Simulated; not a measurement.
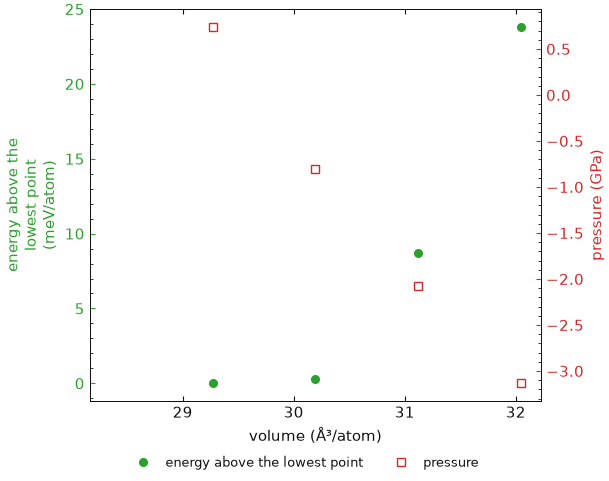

The picture above shows the energy above the lowest point and pressure against volume for HgSe, space group F-43m (No. 216) (one of a set of cubic test structures, which need not be the stable phase).

How it was computed, with a development build: equation of state of a cubic crystal from periodic Kohn-Sham density functional theory without spin, third-order Birch-Murnaghan fit to the free energies; pressure corrected for the finite basis. Level: HSE06, no spin-orbit coupling.

- structure type: zinc blende
- atoms in cell: 2
- space group number: 216
- lattice centring: face-centred primitive
- k mesh: 4×4×4
- occupation method: Fermi–Dirac
- occupation width: 0.1 eV
- wave cutoff: 690 eV
- datasets: hand-made PAW
- density tolerance: 1e-10 eV
- bands: 22
- density cutoff ratio: 4
- search for lower states: default
- exchange singularity: regularized

The point at volume 28.35 Å³/atom is left out of the plot. What does the calculation give there?

```csv
volume (Å³/atom),energy above the lowest point (meV/atom),pressure (GPa)
28.35,9.4,2.575
```

Limits of the calculation: coarse k-mesh, values are not converged in k.
